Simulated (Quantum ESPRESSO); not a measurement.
Mo: single-point calculation

The run: single-point calculation of Mo (1 atom in the cell). Method and program: Kohn-Sham DFT of a periodic cell, PBE, GBRV 1.5 PBE, no spin polarisation (Quantum ESPRESSO 7.5).

The structure was built on a prototype by a generator; it need not be a known phase.

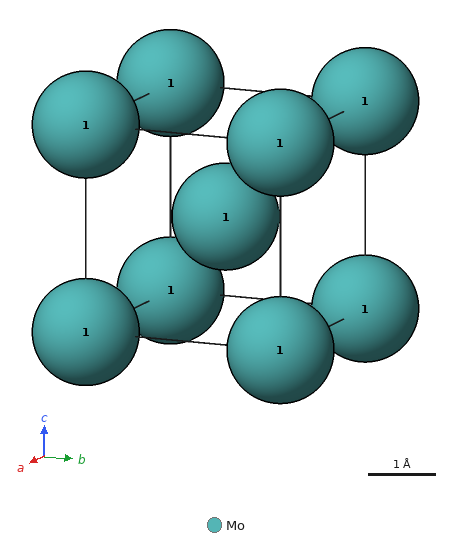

Fig. 1: The input geometry (spheres-only view of the cell 2 times as large as that of the calculation, set on its symmetry axes, seen slightly off an axis; atoms are numbered from 1 in the order of the input). An atom can appear more than once, as a periodic image.

Summary

| quantity | value |
| --- | --- |
| outcome | converged |
| space group (tolerance 0.01 Å) | Im-3m (229) |
| electrons treated | 14 |
| free energy | −1895.8010 eV |
| Fermi energy | 20.688 eV |
| gap on the k-point mesh | none (metallic) |
| pressure | −5.44 GPa |
| largest force (length of the vector) | under 0.001 eV/Å |
| hardware | 1 thread of Intel Xeon @ 2.50GHz (Skylake/Cascade Lake), 96 GiB of memory available, shared host |
| wall time | 25 s |
| peak memory | 0.1 GiB |

Notes

The cell is under a tension of 5.4 GPa at this level, so it is not at its volume of zero pressure.

Input file
```
&CONTROL
  calculation = 'scf'
  prefix = 'pwscf'
  outdir = './tmp'
  pseudo_dir = './pseudo'
  tprnfor = .true.
  tstress = .true.
  disk_io = 'nowf'
/
&SYSTEM
  ibrav = 0
  nat = 1
  ntyp = 1
  ecutwfc = 45
  ecutrho = 360
  nbnd = 13
  occupations = 'smearing'
  smearing = 'mp'
  degauss = 0.00734986
/
&ELECTRONS
  conv_thr = 2d-10
  electron_maxstep = 120
  mixing_beta = 0.5
/
ATOMIC_SPECIES
Mo    95.9500 mo_pbe_v1.uspp.F.UPF
CELL_PARAMETERS angstrom
  -1.5900000000    1.5900000000    1.5900000000
   1.5900000000   -1.5900000000    1.5900000000
   1.5900000000    1.5900000000   -1.5900000000
ATOMIC_POSITIONS crystal
Mo     0.0000000000    0.0000000000    0.0000000000
K_POINTS automatic
18 18 18 0 0 0
```

Launch command:
```bash
OMP_NUM_THREADS=1 pw.x -in pw.in > pw.out
```

Output
```
This program is part of the open-source Quantum ESPRESSO suite
     for quantum simulation of materials; please cite
         "P. Giannozzi et al., J. Phys.:Condens. Matter 21 395502 (2009);
         "P. Giannozzi et al., J. Phys.:Condens. Matter 29 465901 (2017);
         "P. Giannozzi et al., J. Chem. Phys. 152 154105 (2020);
          URL
     in publications or presentations arising from this work. More details at

     Message from routine setup:
     using ibrav=0 with symmetry is DISCOURAGED, use correct ibrav instead

     G-vector sticks info
     --------------------
     sticks:   dense  smooth     PW     G-vecs:    dense   smooth      PW
     Sum         731     367    151                12527     4417    1157

     Using Slab Decomposition

     bravais-lattice index     =            0
     lattice parameter (alat)  =       5.2042  a.u.
     unit-cell volume          =     108.5046 (a.u.)^3
     number of atoms/cell      =            1
     number of atomic types    =            1
     number of electrons       =        14.00
     number of Kohn-Sham states=           13
     kinetic-energy cutoff     =      45.0000  Ry
     charge density cutoff     =     360.0000  Ry
     scf convergence threshold =      2.0E-10
     mixing beta               =       0.5000
     number of iterations used =            8  plain     mixing
     Exchange-correlation= SLA  PW   PBE  PBE
                           (   1   4   3   4   0   0   0)

     celldm(1)=   5.204232  celldm(2)=   0.000000  celldm(3)=   0.000000
     celldm(4)=   0.000000  celldm(5)=   0.000000  celldm(6)=   0.000000

     crystal axes: (cart. coord. in units of alat)
               a(1) = (  -0.577350   0.577350   0.577350 )
               a(2) = (   0.577350  -0.577350   0.577350 )
               a(3) = (   0.577350   0.577350  -0.577350 )

     reciprocal axes: (cart. coord. in units 2 pi/alat)
               b(1) = ( -0.000000  0.866025  0.866025 )
               b(2) = (  0.866025 -0.000000  0.866025 )
               b(3) = (  0.866025  0.866025  0.000000 )

     PseudoPot. # 1 for Mo read from file:
     mo_pbe_v1.uspp.F.UPF
     Pseudo is Ultrasoft + core correction, Zval = 14.0
     Generated by new atomic code, or converted to UPF format
     Using radial grid of  889 points,  6 beta functions with:
                l(1) =   0
                l(2) =   0
                l(3) =   1
                l(4) =   1
                l(5) =   2
                l(6) =   2
     Q(r) pseudized with  6 coefficients,  rinner =    1.000   1.000   1.000
                                                       1.000   1.000

     atomic species   valence    mass     pseudopotential
     Mo               14.00    95.95000     Mo( 1.00)

     48 Sym. Ops., with inversion, found

   Cartesian axes

     site n.     atom                  positions (alat units)
         1        Mo     tau(   1) = (   0.0000000   0.0000000   0.0000000  )

     number of k points=   195  Methfessel-Paxton smearing, width (Ry)=  0.0073

     Number of k-points >= 100: set verbosity='high' to print them.

     Dense  grid:    12527 G-vectors     FFT dimensions: (  32,  32,  32)

     Smooth grid:     4417 G-vectors     FFT dimensions: (  24,  24,  24)

     Initial potential from superposition of free atoms

     starting charge      13.9989, renormalised to      14.0000
     Starting wfcs are   13 randomized atomic wfcs

     Self-consistent Calculation

     iteration #  1     ecut=    45.00 Ry     beta= 0.50
     Davidson diagonalization with overlap
     ethr =  1.00E-02,  avg # of iterations =  3.9

     Threshold (ethr) on eigenvalues was too large:
     Diagonalizing with lowered threshold

     Davidson diagonalization with overlap
     ethr =  2.87E-04,  avg # of iterations =  1.7

     total energy              =    -139.33179158 Ry
     estimated scf accuracy    <       0.04078536 Ry

     iteration #  2     ecut=    45.00 Ry     beta= 0.50
     Davidson diagonalization with overlap
     ethr =  2.91E-04,  avg # of iterations =  2.0

     total energy              =    -139.33871280 Ry
     estimated scf accuracy    <       0.00130888 Ry

     iteration #  3     ecut=    45.00 Ry     beta= 0.50
     Davidson diagonalization with overlap
     ethr =  9.35E-06,  avg # of iterations =  2.6

     total energy              =    -139.33879727 Ry
     estimated scf accuracy    <       0.00026378 Ry

     iteration #  4     ecut=    45.00 Ry     beta= 0.50
     Davidson diagonalization with overlap
     ethr =  1.88E-06,  avg # of iterations =  1.4

     total energy              =    -139.33880377 Ry
     estimated scf accuracy    <       0.00000253 Ry

     iteration #  5     ecut=    45.00 Ry     beta= 0.50
     Davidson diagonalization with overlap
     ethr =  1.81E-08,  avg # of iterations =  3.0

     total energy              =    -139.33880549 Ry
     estimated scf accuracy    <       0.00000031 Ry

     iteration #  6     ecut=    45.00 Ry     beta= 0.50
     Davidson diagonalization with overlap
     ethr =  2.21E-09,  avg # of iterations =  2.0

     total energy              =    -139.33880556 Ry
     estimated scf accuracy    <          2.0E-09 Ry

     iteration #  7     ecut=    45.00 Ry     beta= 0.50
     Davidson diagonalization with overlap
     ethr =  1.41E-11,  avg # of iterations =  2.6

     total energy              =    -139.33880556 Ry
     estimated scf accuracy    <          1.5E-09 Ry

     iteration #  8     ecut=    45.00 Ry     beta= 0.50
     Davidson diagonalization with overlap
     ethr =  1.04E-11,  avg # of iterations =  2.0

     End of self-consistent calculation

     Number of k-points >= 100: set verbosity='high' to print the bands.

     the Fermi energy is    20.6882 ev

!    total energy              =    -139.33880556 Ry
     estimated scf accuracy    <          1.1E-11 Ry
     smearing contrib. (-TS)   =       0.00000133 Ry
     internal energy E=F+TS    =    -139.33880689 Ry

     The total energy is F=E-TS. E is the sum of the following terms:
     one-electron contribution =     -19.42426950 Ry
     hartree contribution      =      18.11183748 Ry
     xc contribution           =     -19.32930452 Ry
     ewald contribution        =    -118.69707035 Ry

     convergence has been achieved in   8 iterations

     Forces acting on atoms (cartesian axes, Ry/au):

     atom    1 type  1   force =     0.00000000    0.00000000    0.00000000

     Total force =     0.000000     Total SCF correction =     0.000000

     Computing stress (Cartesian axis) and pressure

          total   stress  (Ry/bohr**3)                   (kbar)     P=      -54.45
  -0.00037012   0.00000000   0.00000000          -54.45        0.00        0.00
   0.00000000  -0.00037012   0.00000000            0.00      -54.45        0.00
   0.00000000   0.00000000  -0.00037012            0.00        0.00      -54.45

=------------------------------------------------------------------------------=
   JOB DONE.
=------------------------------------------------------------------------------=
```

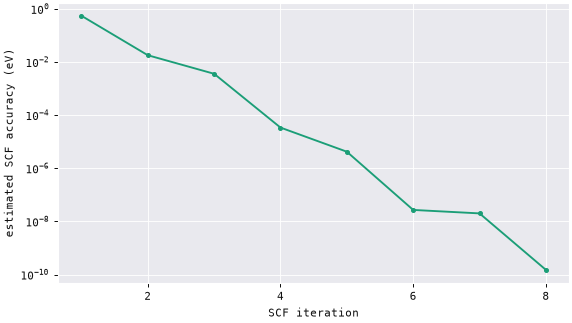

Fig. 2: Convergence of the self-consistent field: estimated SCF accuracy against the iteration. The field takes 8 iterations in all.
